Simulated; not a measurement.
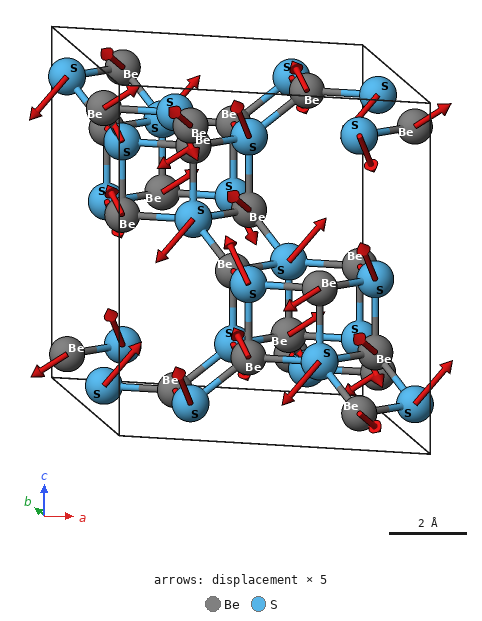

This is a relaxation of solid BeS (a generated structure, set up in R-3) (coarse preliminary run). The starting structure is drawn; red arrows show the displacements (the part carried along by the change of the cell is left out), magnified 5 times.

Style: ball-and-stick. Shown: the conventional cell (3 times the calculation's cell), slightly off an axis. Lengths and directions refer to the drawn axes.

These are results of DFT PBE, scalar-relativistic, plane waves, PAW, not measurements.

The input:
```yaml
crystal:
  lattice:
    - [4.2538768, 2.45597692, 3.09432932]
    - [-4.2538768, 2.45597692, 3.09432932]
    - [0.0, -4.91195384, 3.09432932]
  atoms:
    - { symbol: Be, position: [0.33290598, 0.10448426, 0.87550247] }
    - { symbol: Be, position: [0.10448426, 0.87550247, 0.33290598] }
    - { symbol: Be, position: [0.87550247, 0.33290598, 0.10448426] }
    - { symbol: Be, position: [0.66709402, 0.89551574, 0.12449753] }
    - { symbol: Be, position: [0.89551574, 0.12449753, 0.66709402] }
    - { symbol: Be, position: [0.12449753, 0.66709402, 0.89551574] }
    - { symbol: S, position: [0.12449753, 0.89551574, 0.66709402] }
    - { symbol: S, position: [0.89551574, 0.66709402, 0.12449753] }
    - { symbol: S, position: [0.66709402, 0.12449753, 0.89551574] }
    - { symbol: S, position: [0.87550247, 0.10448426, 0.33290598] }
    - { symbol: S, position: [0.10448426, 0.33290598, 0.87550247] }
    - { symbol: S, position: [0.33290598, 0.87550247, 0.10448426] }
basis:
  ecutwfc: 420
kpoints:
  mp_grid: { grid: [3, 3, 3] }
hamiltonian:
  xc: pbe
scf:
  occupations: { method: gaussian, width: 0.1 }
  lower_state_search: "off"
output:
  forces: true
  stress: true
  eigenvalues: true
relax:
  adjacent_minimum: "off"
  f_tol: 0.04
  max_steps: 70
  cell: { stress_tol: 0.4 }
```

Command:
```bash
dft run input.yaml --threads 1 --pin off --max-ram 2560MiB --backend cpu --events-out ev --progress --plain --runs-dir out
```

What did the optimiser do to the structure, and how much energy did it gain?

The largest moves relative to the cell, 0.31 Å, are those of S7, S8, S9, S10, S11 and S12. S8 goes along [−2 −1 −2]. Largest moves by element: S 0.31 Å, Be 0.23 Å. Cell: a = b 8.508 → 9.250 Å (+8.7 %), c 9.283 → 9.620 Å (+3.6 %). Volume +22.5 %. Some distances before and after: S7–S11 2.745 → 3.245 Å, S7–S10 2.742 → 3.188 Å, Be1–S12 1.948 → 2.129 Å, Be1–S7 1.936 → 2.110 Å. Bond angles that change, for instance: Be1–S11–Be6 133.8° → 155.4°, S9–Be5–S10 133.8° → 118.4°, S9–Be5–S11 90.1° → 100.7°. The space group stays R-3 (No. 148). Over 4 accepted moves (5 points after the start) the energy falls by 482 meV per atom. The largest force component goes from 2.8 to 0.029 eV/Å. Pressure: 28.31 GPa at the start and 0.06 GPa at the end. At 1 point the geometry stayed and the basis and grid were re-selected for the new cell (energy shift of 0.7 meV per atom at most each time).

Timing: the PBE cell relaxation behind this (12 atoms in its input) needed 17 s of wall time on one thread of Arm Neoverse V2, with a peak memory of 0.42 GiB. The host was shared, and the program was a development build.
